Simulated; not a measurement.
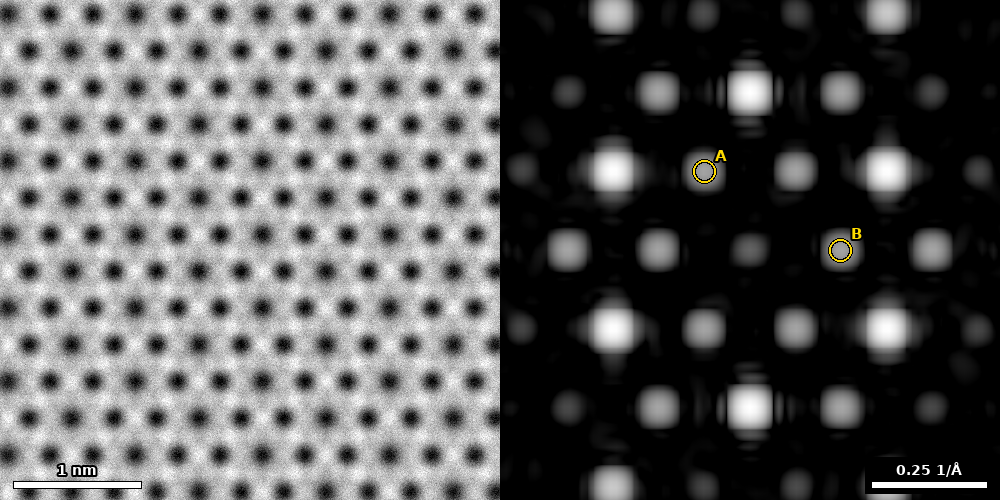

Phase-contrast TEM-like image of BaTiO₃ (P6_3/mmc, No. 194) along [001]. Simulated in the weak-phase-object approximation with neutral-atom potentials: 300 kV, Cs = 0.50 mm, defocus −376 Å (negative is underfocus), defocus spread 20 Å, aperture 0.61 1/Å. Shot noise was added. Structure used: the geometry relaxed with DFT, PAW plane waves, r2scan; the starting structure was generated, so it need not be a known form of this composition.

The right panel is the modulus of the image's Fourier transform on a logarithmic scale.

a = 5.787 Å, b = 5.787 Å, c = 5.056 Å, α = 90.00°, β = 90.00°, γ = 120.00°

Index the marked spots and give their plane spacings (the zone axis points at the viewer; indices equivalent by symmetry, or all signs reversed, are as good).

Answer. A: (-1 1 0), d = 5.01 Å; B: (100), d = 5.01 Å. A and B enclose 120°, and every spot obeys the zone law hu + kv + lw = 0 for [001].

The run behind this (10 atoms in its input) took 93 s (wall time) on 2 threads of Arm Neoverse V1. Launch command: `dft run input.yaml --threads 2 --pin off --max-ram 3584MiB --backend cpu --events-out ev --progress --plain --runs-dir out`. The host was shared, and the program was a development build.
